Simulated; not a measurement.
## Fe in Ru(0001), 2x2: scattering by a point defect

How strong a scatterer is Fe in Ru(0001), 2x2, and does relaxation matter?

Program: an electronic-structure code. Level of theory: plane-wave DFT, PBE, PAW files, collinear spin; ballistic transport by layer matching (Landauer), zero bias; PAW set soft_1, in the first sound run; inputs show where later runs differ. Results are calculated unless marked as measured.

## (1) Set-up

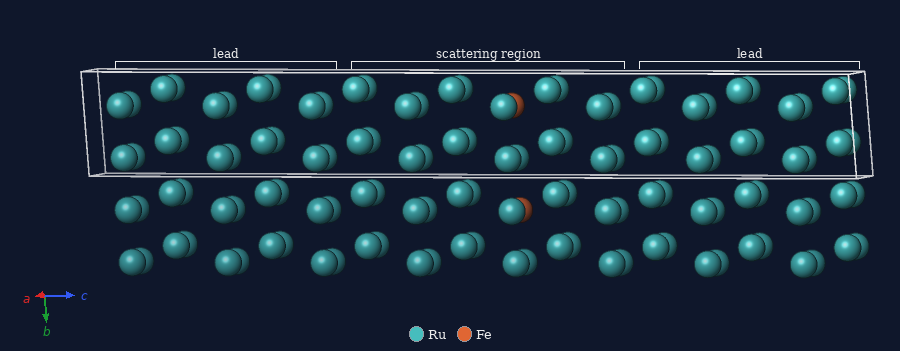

Start, viewed from the side, with the c axis across the page; ruthenium teal, iron orange. 1×2×1 cells are drawn.

The cell holds 64 atoms: 63 Ru and 1 Fe. Its edges and angles: a = 5.412 Å, b = 5.412 Å, c = 34.255 Å, α = 90.0°, β = 90.0°, γ = 120.0°. It derives from Ru. Regions: lead, 40 atoms (40 Ru); scattering region, 24 atoms (23 Ru and 1 Fe). The structure is stacked along c, and the current runs across the ab planes.

## (2) Transmission at ideal sites

The defect sits in one plane of the supercell, all atoms on ideal sites; the layers about the cell's end are the lead. The mesh across the current, 12×12, is finer than the density's, because channels open and close sharply across the zone. Energies from -0.1 to 0.1 eV in steps of 0.05 eV are too few for the program's thermal sum, so it prints no conductance; for a metal the transmission near the Fermi level serves, at a fraction of the cost.

input.yaml reads:

```yaml
crystal:
  lattice:
    - [5.4116, 0.0, 0.0]
    - [-2.7058, 4.6865830751, 0.0]
    - [0.0, 0.0, 34.2552]
  atoms:
    - { symbol: Ru, position: [0.1666666667, 0.3333333333, 0.03125] }
    - { symbol: Ru, position: [0.1666666667, 0.8333333333, 0.03125] }
    - { symbol: Ru, position: [0.6666666667, 0.3333333333, 0.03125] }
    - { symbol: Ru, position: [0.6666666667, 0.8333333333, 0.03125] }
    - { symbol: Ru, position: [0.3333333333, 0.1666666667, 0.09375] }
    - { symbol: Ru, position: [0.3333333333, 0.6666666667, 0.09375] }
    - { symbol: Ru, position: [0.8333333333, 0.1666666667, 0.09375] }
    - { symbol: Ru, position: [0.8333333333, 0.6666666667, 0.09375] }
    - { symbol: Ru, position: [0.1666666667, 0.3333333333, 0.15625] }
    - { symbol: Ru, position: [0.1666666667, 0.8333333333, 0.15625] }
    - { symbol: Ru, position: [0.6666666667, 0.3333333333, 0.15625] }
    - { symbol: Ru, position: [0.6666666667, 0.8333333333, 0.15625] }
    - { symbol: Ru, position: [0.3333333333, 0.1666666667, 0.21875] }
    - { symbol: Ru, position: [0.3333333333, 0.6666666667, 0.21875] }
    - { symbol: Ru, position: [0.8333333333, 0.1666666667, 0.21875] }
    - { symbol: Ru, position: [0.8333333333, 0.6666666667, 0.21875] }
    - { symbol: Ru, position: [0.1666666667, 0.3333333333, 0.28125] }
    - { symbol: Ru, position: [0.1666666667, 0.8333333333, 0.28125] }
    - { symbol: Ru, position: [0.6666666667, 0.3333333333, 0.28125] }
    - { symbol: Ru, position: [0.6666666667, 0.8333333333, 0.28125] }
    - { symbol: Ru, position: [0.3333333333, 0.1666666667, 0.34375] }
    - { symbol: Ru, position: [0.3333333333, 0.6666666667, 0.34375] }
    - { symbol: Ru, position: [0.8333333333, 0.1666666667, 0.34375] }
    - { symbol: Ru, position: [0.8333333333, 0.6666666667, 0.34375] }
    - { symbol: Ru, position: [0.1666666667, 0.3333333333, 0.40625] }
    - { symbol: Ru, position: [0.1666666667, 0.8333333333, 0.40625] }
    - { symbol: Ru, position: [0.6666666667, 0.3333333333, 0.40625] }
    - { symbol: Ru, position: [0.6666666667, 0.8333333333, 0.40625] }
    - { symbol: Ru, position: [0.3333333333, 0.1666666667, 0.46875] }
    - { symbol: Ru, position: [0.3333333333, 0.6666666667, 0.46875] }
    - { symbol: Ru, position: [0.8333333333, 0.1666666667, 0.46875] }
    - { symbol: Ru, position: [0.8333333333, 0.6666666667, 0.46875] }
    - { symbol: Fe, position: [0.1666666667, 0.3333333333, 0.53125], spin: 3.0 }
    - { symbol: Ru, position: [0.1666666667, 0.8333333333, 0.53125] }
    - { symbol: Ru, position: [0.6666666667, 0.3333333333, 0.53125] }
    - { symbol: Ru, position: [0.6666666667, 0.8333333333, 0.53125] }
    - { symbol: Ru, position: [0.3333333333, 0.1666666667, 0.59375] }
    - { symbol: Ru, position: [0.3333333333, 0.6666666667, 0.59375] }
    - { symbol: Ru, position: [0.8333333333, 0.1666666667, 0.59375] }
    - { symbol: Ru, position: [0.8333333333, 0.6666666667, 0.59375] }
    - { symbol: Ru, position: [0.1666666667, 0.3333333333, 0.65625] }
    - { symbol: Ru, position: [0.1666666667, 0.8333333333, 0.65625] }
    - { symbol: Ru, position: [0.6666666667, 0.3333333333, 0.65625] }
    - { symbol: Ru, position: [0.6666666667, 0.8333333333, 0.65625] }
    - { symbol: Ru, position: [0.3333333333, 0.1666666667, 0.71875] }
    - { symbol: Ru, position: [0.3333333333, 0.6666666667, 0.71875] }
    - { symbol: Ru, position: [0.8333333333, 0.1666666667, 0.71875] }
    - { symbol: Ru, position: [0.8333333333, 0.6666666667, 0.71875] }
    - { symbol: Ru, position: [0.1666666667, 0.3333333333, 0.78125] }
    - { symbol: Ru, position: [0.1666666667, 0.8333333333, 0.78125] }
    - { symbol: Ru, position: [0.6666666667, 0.3333333333, 0.78125] }
    - { symbol: Ru, position: [0.6666666667, 0.8333333333, 0.78125] }
    - { symbol: Ru, position: [0.3333333333, 0.1666666667, 0.84375] }
    - { symbol: Ru, position: [0.3333333333, 0.6666666667, 0.84375] }
    - { symbol: Ru, position: [0.8333333333, 0.1666666667, 0.84375] }
    - { symbol: Ru, position: [0.8333333333, 0.6666666667, 0.84375] }
    - { symbol: Ru, position: [0.1666666667, 0.3333333333, 0.90625] }
    - { symbol: Ru, position: [0.1666666667, 0.8333333333, 0.90625] }
    - { symbol: Ru, position: [0.6666666667, 0.3333333333, 0.90625] }
    - { symbol: Ru, position: [0.6666666667, 0.8333333333, 0.90625] }
    - { symbol: Ru, position: [0.3333333333, 0.1666666667, 0.96875] }
    - { symbol: Ru, position: [0.3333333333, 0.6666666667, 0.96875] }
    - { symbol: Ru, position: [0.8333333333, 0.1666666667, 0.96875] }
    - { symbol: Ru, position: [0.8333333333, 0.6666666667, 0.96875] }
magnetization:
  spin_polarized: true
kpoints:
  mp_grid: { grid: [5, 5, 1] }
hamiltonian:
  xc: pbe
  pseudopotentials: { kind: paw, paw: { folder: soft_1 } }
scf:
  occupations: { method: fermi_dirac, width: 0.1 }
output:
  transmission: { leads: [[0, 8]], kmesh: [12, 12], e_range: [-0.1, 0.1], de: 0.05 }
  write_potential: true
  write_density: true
  volumetric_format: npy
  elf: true
```

On the command line:

```console
> dft run input.yaml --threads 4 --pin off --max-ram 15360MiB --backend cpu --events-out ev --progress --plain --runs-dir out
```

Numbers of over 12 decimals in the logs are rounded to 6 here.

What it wrote:

```text
Engine: dft, aarch64-unknown-linux-gnu
Pseudopotentials: kind: paw
Pseudopotential: Ru, paw, valence charge 16, recommended cutoff 420 eV (normal), soft_1/Ru.paw
Pseudopotential: Fe, paw, valence charge 16, recommended cutoff 420 eV (normal), soft_1/Fe.paw
Functional definition: PBE
  parameter kappa = 0.804
  parameter beta = 0.066725
  exchange = pbe_x(kappa = kappa, mu = beta*pi^2/3)
  correlation = pbe_c(beta = beta)
Crystal: 64 atoms, lattice volume = 868.777 Å³
Basis set: ecut = 420 eV, 16909 PW (Γ)
Bands: 617, of which v1, the nominal top of the filled ones, is band 512 counted from 1 (511 counted from 0)
Symmetry: 12 space group operations
Space group: P-6m2 (ITA 187), of the structure as read, at distance tolerance 9.5e-5 Å
Magnetic group: BNS 187.209 (UNI 1439), of the structure as read, at distance tolerance 9.5e-5 Å
k-points: 5 of 25 (time reversal used)
Non-local potential: Ru, projectors of the file, l = 0: 3, l = 1: 2, l = 2: 2, l = 3: 1
Non-local potential: Fe, projectors of the file, l = 0: 3, l = 1: 2, l = 2: 3, l = 3: 1
PAW form: soft (Blöchl's): semilocal exchange-correlation on the pseudo side does not see the compensation charge
PAW one-centre angular grid: Ru, 590 points (default); XC on 64 Gauss nodes
PAW one-centre angular grid: Fe, 590 points (default); XC on 64 Gauss nodes
Initial density: superposition of atomic densities (chi_scale 0.1, normalization cell)
Starting moments: Σ|m| = 3 μB on 1 of 64 sites
Initial wavefunctions: pseudopotential atomic-orbital guess
Functional: x = pbe(κ = 0.804, μ = 0.219515), c = pbe(β = 0.066725)
SCF iter   1: F=—  HF=-374879.926711 eV  |F-HF|=—  |Δ(HF+E_count)|=         —  Δρ=6.33e-2 (↑6.33e-2 ↓6.29e-2)  dr2=1.28e2  dr2_m=2.04e0  M=1.310 μB ∫|m|=2.197 μB  β_m=0.30  ethr=3.10e-3  ⟨swp⟩=5.0  Hψ=19965  notcnv=0  defer=2
Mixer restart at iter 1: flushing history
preconditioner: auto → Kerker (q_TF=auto, 2.804 Å⁻¹)  [metal: Δε(μ)=0.016 eV  Ē_g=5.292 eV  σ=0.100 eV  W_gap=0.04  n_scr=348 (ndim 8)  ℏωp=28.5 eV  f_vac=0.000  D(μ)=57.16/eV (n_scr^D=546)]
spin=Collinear: Kerker preconditioning applied to the charge; magnetization (m = ρ↑ − ρ↓) channel mixes plain (no charge-response kernel on spin).
SCF iter   2: F=—  HF=-374856.892324 eV  |F-HF|=—  |Δ(HF+E_count)|=    2.30e1  Δρ=4.15e-2 (↑4.13e-2 ↓4.15e-2)  dr2=5.69e1  dr2_m=8.24e-1  M=1.380 μB ∫|m|=2.324 μB  β_m=0.57  ethr=3.10e-3  ⟨swp⟩=2.0  Hψ=10399  notcnv=0  defer=106
SCF iter   3: F=—  HF=-374840.699152 eV  |F-HF|=—  |Δ(HF+E_count)|=    1.62e1  Δρ=8.68e-3 (↑8.68e-3 ↓7.24e-3)  dr2=1.22e0  dr2_m=1.10e-1  M=1.197 μB ∫|m|=2.330 μB  β_m=0.76  ethr=3.10e-3  ⟨swp⟩=2.0  Hψ=11374  notcnv=0  defer=106
SCF iter   4: F=—  HF=-374840.831057 eV  |F-HF|=—  |Δ(HF+E_count)|=   1.32e-1  Δρ=4.72e-3 (↑4.72e-3 ↓3.93e-3)  dr2=6.04e0  dr2_m=5.23e-3  M=1.330 μB ∫|m|=2.492 μB  β_m=0.76  ethr=1.19e-4  ⟨swp⟩=2.0  Hψ=13133  notcnv=0  defer=123
SCF iter   5: F=—  HF=-374840.775869 eV  |F-HF|=—  |Δ(HF+E_count)|=   5.52e-2  Δρ=1.55e-3 (↑1.55e-3 ↓8.79e-4)  dr2=1.93e-1  dr2_m=6.49e-3  M=1.232 μB ∫|m|=2.486 μB  β_m=0.69  ethr=1.19e-4  ⟨swp⟩=1.8  Hψ=6952  notcnv=0  defer=119
SCF iter   6: F=—  HF=-374840.776053 eV  |F-HF|=—  |Δ(HF+E_count)|=   1.84e-4  Δρ=2.18e-3 (↑1.36e-3 ↓2.18e-3)  dr2=1.92e-1  dr2_m=8.79e-3  M=1.271 μB ∫|m|=2.563 μB  β_m=0.55  ethr=1.88e-5  ⟨swp⟩=2.0  Hψ=11303  notcnv=0  defer=118
SCF iter   7: F=—  HF=-374840.773839 eV  |F-HF|=—  |Δ(HF+E_count)|=   2.21e-3  Δρ=1.27e-3 (↑8.77e-4 ↓1.27e-3)  dr2=1.78e-2  dr2_m=8.57e-3  M=1.273 μB ∫|m|=2.595 μB  β_m=0.77  ethr=1.88e-5  ⟨swp⟩=1.9  Hψ=6645  notcnv=0  defer=119
SCF iter   8: F=—  HF=-374840.779492 eV  |F-HF|=—  |Δ(HF+E_count)|=   5.65e-3  Δρ=1.29e-3 (↑1.29e-3 ↓8.75e-4)  dr2=1.25e-1  dr2_m=8.57e-4  M=1.334 μB ∫|m|=2.808 μB  β_m=0.77  ethr=1.74e-6  ⟨swp⟩=2.0  Hψ=11691  notcnv=0  defer=121
SCF iter   9: F=—  HF=-374840.779204 eV  |F-HF|=—  |Δ(HF+E_count)|=   2.88e-4  Δρ=5.96e-4 (↑5.96e-4 ↓5.12e-4)  dr2=2.57e-2  dr2_m=4.99e-5  M=1.334 μB ∫|m|=2.831 μB  β_m=0.63  ethr=1.74e-6  ⟨swp⟩=2.0  Hψ=11857  notcnv=0  defer=118
[...]
SCF iter  13: F=—  HF=-374840.777151 eV  |F-HF|=—  |Δ(HF+E_count)|=   1.69e-6  Δρ=2.59e-5 (↑2.27e-5 ↓2.59e-5)  dr2=5.03e-5  dr2_m=3.97e-7  M=1.329 μB ∫|m|=2.836 μB  β_m=0.68  ethr=6.74e-9  ⟨swp⟩=2.0  Hψ=11560  notcnv=0  defer=118
SCF iter  14: F=—  HF=-374840.777152 eV  |F-HF|=—  |Δ(HF+E_count)|=   4.03e-7  Δρ=1.57e-5 (↑1.27e-5 ↓1.57e-5)  dr2=7.02e-6  dr2_m=8.67e-7  M=1.330 μB ∫|m|=2.838 μB  β_m=0.74  ethr=4.91e-9  ⟨swp⟩=2.0  Hψ=10586  notcnv=0  defer=118
SCF iter  15: F=—  HF=-374840.777152 eV  |F-HF|=—  |Δ(HF+E_count)|=   6.03e-7  Δρ=6.13e-6 (↑6.13e-6 ↓4.02e-6)  dr2=6.65e-6  dr2_m=8.96e-8  M=1.330 μB ∫|m|=2.841 μB  β_m=0.79  ethr=6.86e-10  ⟨swp⟩=2.1  Hψ=11264  notcnv=0  defer=118
SCF iter  16: F=—  HF=-374840.777153 eV  |F-HF|=—  |Δ(HF+E_count)|=   1.90e-7  Δρ=5.12e-6 (↑4.78e-6 ↓5.12e-6)  dr2=2.89e-6  dr2_m=2.45e-8  M=1.330 μB ∫|m|=2.843 μB  β_m=0.62  ethr=6.50e-10  ⟨swp⟩=2.0  Hψ=11171  notcnv=0  defer=118
SCF iter  17: F=—  HF=-374840.777153 eV  |F-HF|=—  |Δ(HF+E_count)|=   7.93e-8  Δρ=3.51e-6 (↑3.51e-6 ↓2.72e-6)  dr2=1.29e-6  dr2_m=1.75e-8  M=1.330 μB ∫|m|=2.843 μB  β_m=0.51  ethr=2.82e-10  ⟨swp⟩=1.6  Hψ=6238  notcnv=0  defer=118
SCF iter  18: F=—  HF=-374840.777152 eV  |F-HF|=—  |Δ(HF+E_count)|=   2.57e-8  Δρ=2.14e-6 (↑1.95e-6 ↓2.14e-6)  dr2=1.90e-7  dr2_m=9.73e-9  M=1.330 μB ∫|m|=2.843 μB  β_m=0.49  ethr=1.26e-10  ⟨swp⟩=1.0  Hψ=6170  notcnv=0  defer=118
SCF iter  19: F=—  HF=-374840.777153 eV  |F-HF|=—  |Δ(HF+E_count)|=   1.14e-8  Δρ=1.10e-6 (↑1.10e-6 ↓8.00e-7)  dr2=2.25e-8  dr2_m=4.31e-9  M=1.330 μB ∫|m|=2.843 μB  β_m=0.58  ethr=1.86e-11  ⟨swp⟩=2.0  Hψ=11262  notcnv=0  defer=118
SCF iter  20: F=—  HF=-374840.777153 eV  |F-HF|=—  |Δ(HF+E_count)|=   4.54e-9  Δρ=7.75e-7 (↑4.37e-7 ↓7.75e-7)  dr2=2.04e-8  dr2_m=3.53e-10  M=1.329 μB ∫|m|=2.844 μB  β_m=0.45  ethr=2.19e-12  ⟨swp⟩=2.0  Hψ=11515  notcnv=0  defer=118
SCF iter  21: F=—  HF=-374840.777153 eV  |F-HF|=—  |Δ(HF+E_count)|=   3.61e-9  Δρ=1.93e-6 (↑9.64e-7 ↓1.93e-6)  dr2=1.42e-7  dr2_m=2.08e-9  M=1.329 μB ∫|m|=2.844 μB  β_m=0.73  ethr=2.00e-12  ⟨swp⟩=2.0  Hψ=10578  notcnv=0  defer=118
SCF iter  22: F=-374840.777153 eV  HF=-374840.777153 eV  |F-HF|=1.11e-8  |Δ(HF+E_count)|=   2.74e-9  Δρ=4.77e-7 (↑3.49e-7 ↓4.77e-7)  dr2=1.14e-8  dr2_m=7.36e-11  M=1.329 μB ∫|m|=2.844 μB  ethr=2.00e-12  ⟨swp⟩=6.4  Hψ=19765  notcnv=0
SCF 1 converged in 22 iterations: F = -374840.777153 eV  dr2 = 1.14e-8
  greatest PAW one-centre occupation: 1.000 electrons in one spin orbital (limit 2), on the Fe atom at site 32 (counted from 0), in its partial waves of l = 0
transmission: 240 of 2394 steps passed
transmission: 479 of 2394 steps passed
[...]
transmission: 2394 of 2394 steps passed
SCF converged after 22 iterations
Magnetization: 1.3295 μB (512.6647 up, 511.3353 down)
Absolute magnetization: 2.8820 μB (∫|ρ↑−ρ↓|, with the PAW one-centre terms)
Spin contamination: 0.8249 ħ² per cell (⟨S²⟩ above its minimum at these occupations)
Per-site moments (μB) at R_I (Å): [(0.0010072, 1.093251), (-0.00133568, 1.093251), (-0.00133568, 1.093251), (-0.00133568, 1.093251), (-0.000778465, 1.093251), (-0.000778465, 1.093251), (-0.000778465, 1.093251), (0.00451215, 1.093251), (0.00439171, 1.093251), (-0.00236553, 1.093251), (-0.00236553, 1.093251), (-0.00236553, 1.093251), (-0.00250549, 1.093251), (-0.00250549, 1.093251), (-0.00250549, 1.093251), (0.00474414 [...]
Free energy (F): -374840.777153 eV
Harris-Foulkes:  -374840.777153 eV  (|F-HF|=1.11e-8)
Internal energy: -374838.683891 eV  (E = F + TS)
E sigma→0 (E₀):  -374839.730522 eV
Entropy (-TS):   -2.093261 eV (-32.707 meV/atom)
Fermi energy:    23.228971 eV
--- Per-component energies (eV) ---
  E_band       = -3803.520313
  E_kinetic    = 29331.997324
  E_local      = -82315.731934  (includes V_loc(G=0)·N_el)
  E_nonlocal   = 26274.735615
  E_hartree    = 27472.067408
  E_xc         = -10828.650139
  E_vxc        = -13696.979083  (∫ρ·V_xc dr)
  E_paw        = -221974.571806  (= ΣΔE_a)
  E_vpaw       = -18341.713230  (= ΣTr[D̂ρ^β])
  E_aug_tail   = 0.038307  (compensation charges beyond the density's cutoff)
  E_ewald      = -142798.568668
  E_smearing   = -2.093261  (= −TS)
  E_closure    = 0.000000  (closes the sum)
  Σ components = -374840.777153   (vs F -374840.777153, Δ=0.00e0)
--- Band table (eV; the first three rows and the last of 10) ---
  k-point 0 ↑: bands = [... 508 lower, 23.9441, 23.9652, 23.9749, 23.9749, 23.9904, 23.9928, 24.0392, 24.0392, ... 101 higher]
  k-point 1 ↑: bands = [... 508 lower, 23.3428, 23.5766, 23.5986, 23.6832, 23.7036, 23.7347, 23.7393, 23.7726, ... 101 higher]
  k-point 2 ↑: bands = [... 508 lower, 22.8858, 22.9530, 22.9934, 23.0154, 23.0471, 23.0794, 23.1255, 23.2160, ... 101 higher]
  k-point 4 ↓: bands = [... 508 lower, 22.8670, 22.8829, 22.9013, 22.9091, 22.9694, 23.2091, 23.2231, 23.2254, ... 101 higher]
--- Transmission ---
  basis      : 223 plane waves across, 63 finite elements along
  points     : 19, standing for a mesh of 12 x 12
  energies   : 5 from -0.100000 to 0.100000 eV about the Fermi level, 0.050000 eV apart; the leads are filled to 0.000000 eV, and channels, transmission and decay are at 0.000000 eV
  crystal 0  : Ru8, at the sites [0, 8], period 4.2819 Å, over 32.11 Å; its Hamiltonian steps by up to 1.5 meV
    offset         : up to 0.0000 Å between an atom of the period and one for which it stands
    channels       : 5.930556e0 up, 5.930556e0 down
    conductance    : none, the energies end too early or step too widely for 300 K: set another output.transmission.e_range or a lower de, or, where they end at an eighth of basis.ecutwfc, a higher one
  junction   : crystal 0 to crystal 0, 1.44 to 31.42 Å
    transmission   : 4.787539e0 up, 5.282082e0 down
    conductance    : none, the energies end too early or step too widely for 300 K: set another output.transmission.e_range or a lower de, or, where they end at an eighth of basis.ecutwfc, a higher one
```

Elapsed: 24 min, on 4 threads of Arm Neoverse V1, shared host; peak memory 9.3 GiB; 89 min of CPU time.

Numbers from this step:

- free energy: -374840.7772 eV
- energy at zero smearing: -374839.7305 eV
- Fermi energy: 23.23 eV
- magnetization: 1.329 μB
- absolute magnetization: 2.882 μB
- cell area: 25.36 Å²
- transmission, spin up: 4.788
- transmission, spin down: 5.282
- open channels, spin up: 5.931
- open channels, spin down: 5.931
- step of the lead's potential: 1.5 meV

Per spin. Table of transmission, zone mean by energy, zero at the Fermi level:

| energy (eV) | T up | T down |
| --- | --- | --- |
| -0.1000 | 4.58 | 5.13 |
| -0.0500 | 4.77 | 5.17 |
| 0.0000 | 4.79 | 5.28 |
| 0.0500 | 4.74 | 5.24 |
| 0.1000 | 4.46 | 4.79 |

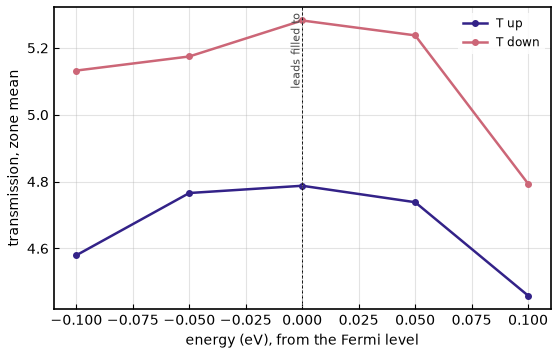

Transmission, zone mean against energy.

Per spin. The open channels, zone mean, lead up = lead down by energy, zero at the Fermi level:

| energy (eV) | open channels, zone mean, lead up = lead down |
| --- | --- |
| -0.1000 | 5.64 |
| -0.0500 | 6.01 |
| 0.0000 | 5.93 |
| 0.0500 | 5.81 |
| 0.1000 | 5.22 |

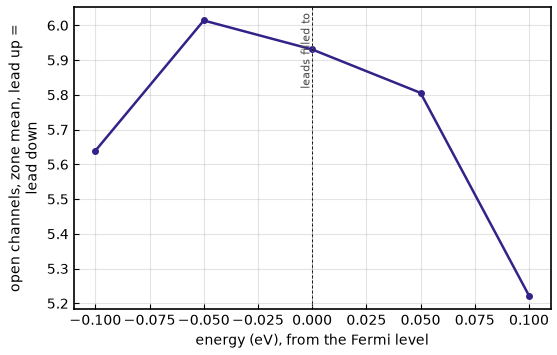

Open channels, zone mean, lead up = lead down against energy.

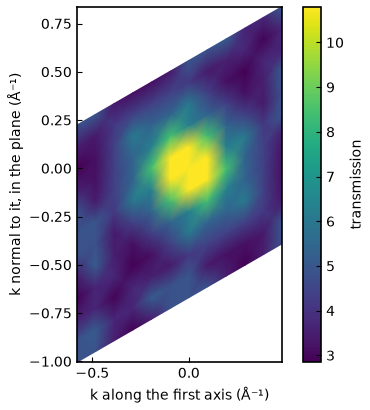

Transmission over k1 and k2. At 0.0000 eV from the Fermi level, spin up.

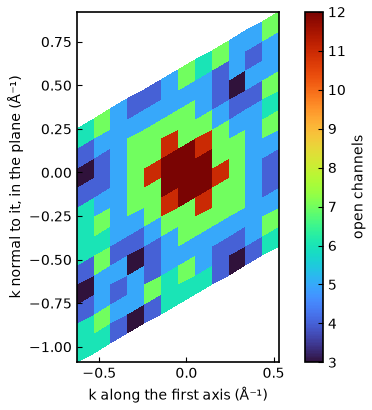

Open channels over k1 and k2. At 0.0000 eV from the Fermi level, spin up.

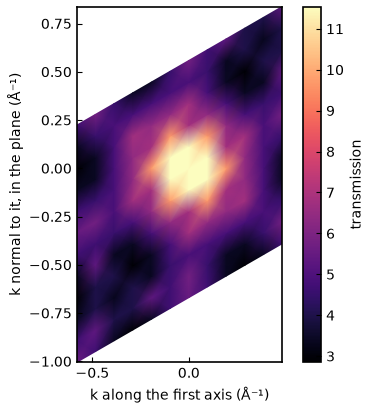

Transmission over k1 and k2. At 0.0000 eV from the Fermi level, spin down.

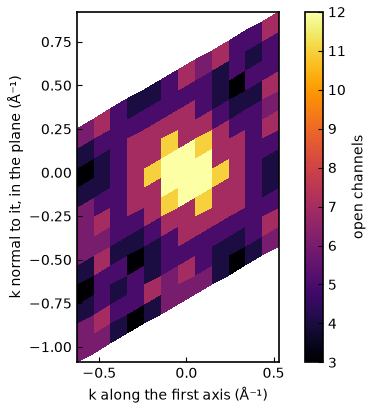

Open channels over k1 and k2. At 0.0000 eV from the Fermi level, spin down.

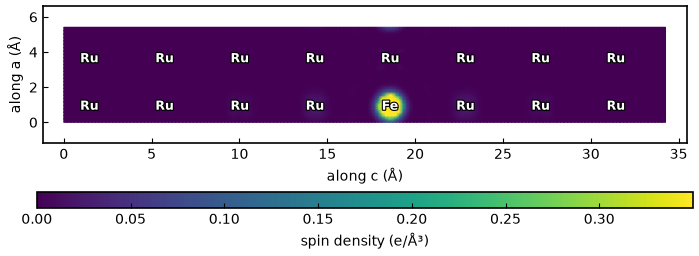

Spin density in the ca plane at fractional y = 0.333, with atoms of Ru and Fe within 0.2 Å of it.

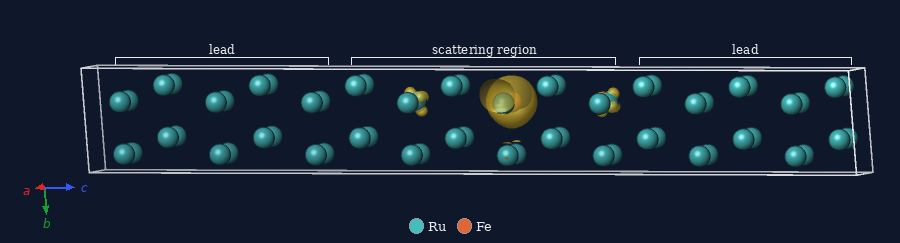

Surface of spin density = 0.016 e/Å³, which holds about 70 % of the integral of its size.

(Part 1 of 3 ends here.)

[Logs are printed without paths, hosts, clocks, repeated set-up lines and the standing remarks that a program may print on its own settings, such as how far it seeks lower states.]

[Hosts, paths, dates, database ids (printed as entryN), source tags and the programs' standing remarks are cut or masked in the printed files.]
